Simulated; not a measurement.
```
Gd O Te
1.0
     3.93380    0.00000    0.00000
     0.00000    3.93380    0.00000
     0.00000    0.00000   12.48361
Gd O Te
4 4 2
Direct
  0.00000 0.00000 0.33972
  0.50000 0.50000 0.83972
  0.50000 0.50000 0.16028
  0.00000 0.00000 0.66028
  0.00000 0.50000 0.25000
  0.50000 0.00000 0.75000
  0.50000 0.00000 0.25000
  0.00000 0.50000 0.75000
  0.00000 0.00000 0.00000
  0.50000 0.50000 0.50000
```

Space group I4/mmm; a generated structure, not necessarily the stable one; Hubbard U of 6 eV on Gd f only; spin-polarised.

Computed with DFT PBEsol+U, scalar-relativistic, plane waves, PAW.

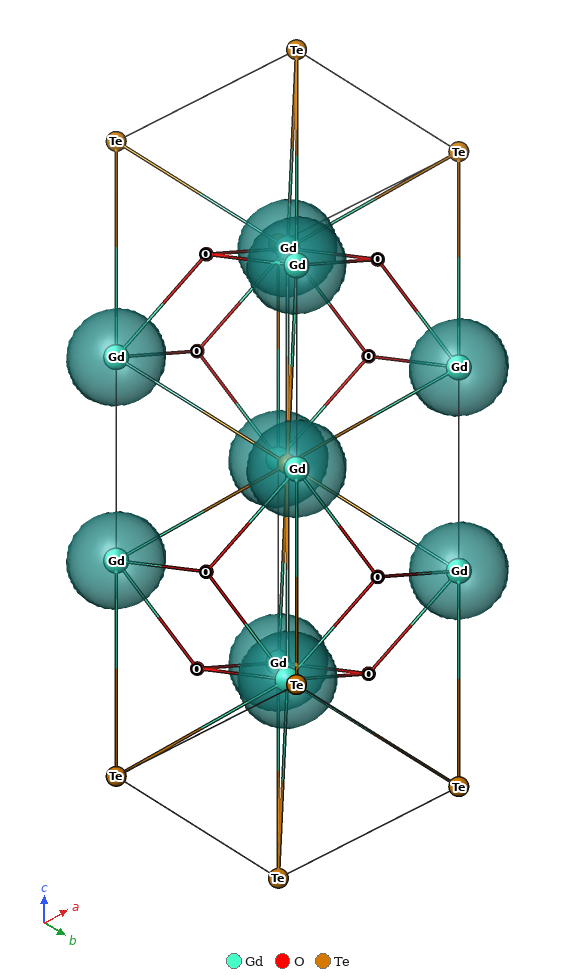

Gd2TeO2. Isosurface of the spin density (up minus down) at +0.5 e/Å³ (teal), seen at an oblique angle. Sticks mark near contacts.

The density is the valence pseudo-density of a PAW calculation; it isn't the true density close to the nuclei.

Question: Describe the spin distribution.

Answer: The spin density sits on Gd: +6.8 μB (×4) in one cell of 10 atoms: parallel moments (a ferromagnetic arrangement) in this solution. The cell of the calculation (5 atoms) carries 14.0 μB of net spin moment.

Time and hardware: the PBEsol+U cell relaxation behind this (5 atoms in its input) needed 59 s of wall time on 8 threads of Arm Neoverse V1, with a peak memory of 1.4 GiB. Command: `dft run input.yaml --threads 8 --pin off --max-ram 14336MiB --backend cpu --events-out ev --progress --plain --runs-dir out`. The host was shared with other jobs. The program was a development build.
